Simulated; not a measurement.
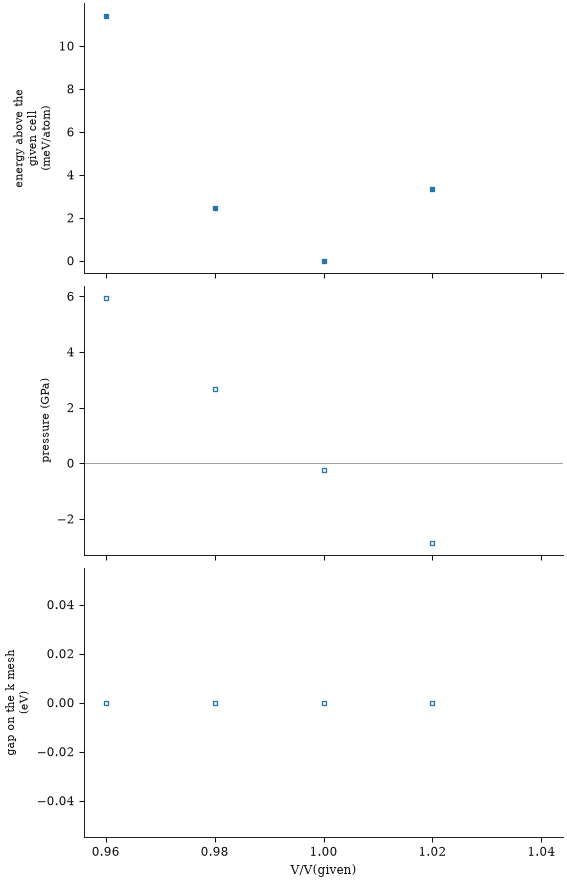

Plotted: energy above the given cell, pressure and gap on the k mesh against V/V(given) for ZrSiS, space group P4/nmm (No. 129) (cell built by us, not taken from a database).

Cell as given: a = 3.546 Å, b = 3.546 Å, c = 8.050 Å, α = 90.00°, β = 90.00°, γ = 90.00°; 6 atoms.

Calculation: plane-wave density functional theory, PAW datasets, Gaussian smearing 0.05 eV: equation of state, the given cell scaled in volume with shape and atoms relaxed at each volume (as far as symmetry leaves them free); third-order Birch-Murnaghan fit. Level: HSE06, no spin polarisation.

PAW set soft_2; wave cutoff 420 eV; k mesh 6×6×4.

V(given) is 16.87 Å³/atom.

The point at V/V(given) 1.04 is left out of the plot. What does the calculation give there?

```tsv
V/V(given)	energy above the given cell (meV/atom)	pressure (GPa)	gap on the k mesh (eV)
1.04	11.85	-5.2	0.024
```

Limits of the calculation: filled bands differ between k-points; stress loosely converged; the mesh of this hybrid run is coarse for a metal.

Wall-clock times with 6 atoms in the input, where recorded: HSE06 fixed-volume relaxation (4 runs), 1.7 to 2.5 min each; HSE06 single point, 5.2 min. They ran on 8 threads of Intel Xeon Platinum 8488C (Sapphire Rapids). Each time covers all that its run computed. The hosts were shared, and the program was a development build.
